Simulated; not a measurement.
## Electronic structure of LuSe in real space

```cif
data_structure
_symmetry_space_group_name_H-M 'P 1'
_symmetry_Int_Tables_number 1
_cell_length_a 4.9344
_cell_length_b 4.9344
_cell_length_c 3.4881
_cell_angle_alpha 90.000
_cell_angle_beta 90.000
_cell_angle_gamma 90.000
_cell_volume 84.93
loop_
_atom_site_label
_atom_site_type_symbol
_atom_site_fract_x
_atom_site_fract_y
_atom_site_fract_z
_atom_site_occupancy
Lu1 Lu 0.50000 0.00000 0.49998 1
Lu2 Lu 0.00000 0.50000 0.50002 1
Se1 Se 0.00000 0.00000 0.00000 1
Se2 Se 0.50000 0.50000 0.00000 1
```

Space group Pm-3m (the run itself found P4/nmm); started from the PbO prototype, which need not be the ambient phase.

Computed with DFT r2SCAN, scalar-relativistic, plane waves, PAW.

Core electrons are frozen (PAW), and the valence fields are smoothed inside the atomic spheres.

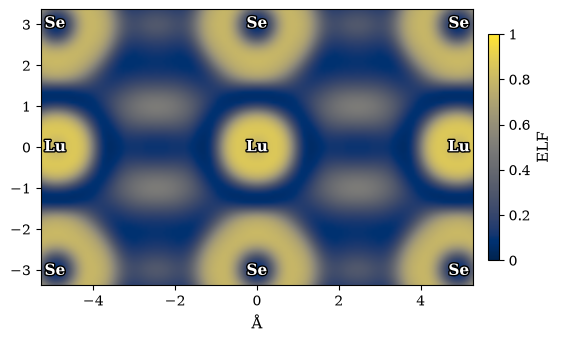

Figure 1. ELF on the (101) plane of the calculation cell.

Read the bonding off the picture.

Atoms in the plane: Lu and Se. Lu–Se (3.02 Å): the ELF is about 0.30 at the midpoint; no localised pair shows between them. The features right at Lu lie inside the PAW spheres, where the map follows smoothed inner orbitals and isn't to be read closely.

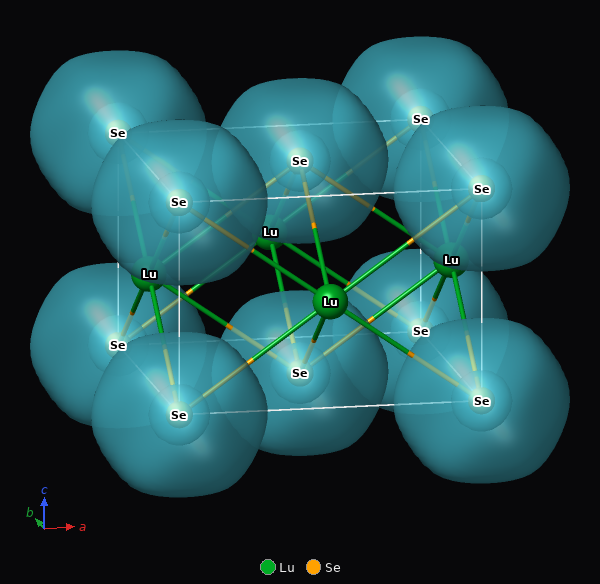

Figure 2. Isosurface of the electron localisation function at 0.55 (cyan), seen slightly off an axis. Only the valence region is drawn (cores and ρ < 0.01 e/Å³ removed). Sticks mark near contacts.

Describe the localisation domains.

The ELF exceeds this value in two regions wrapped around Se (the valence shell of each), counted in one cell of 4 atoms. Regions shared between cells count once.

Does the calculation make it a metal, or give it a gap?

It is gapless in this calculation (a metal or semimetal).

Timing: the r2SCAN single point behind this (4 atoms in its input) needed 39 s of wall time on 2 threads of Arm Neoverse V1, with a peak memory of 0.72 GiB. The command was `dft run input.yaml --threads 2 --pin off --max-ram 2662MiB --backend cpu --events-out ev --progress --plain --runs-dir out`. The host was shared, so the time is rough. The program was a development build.
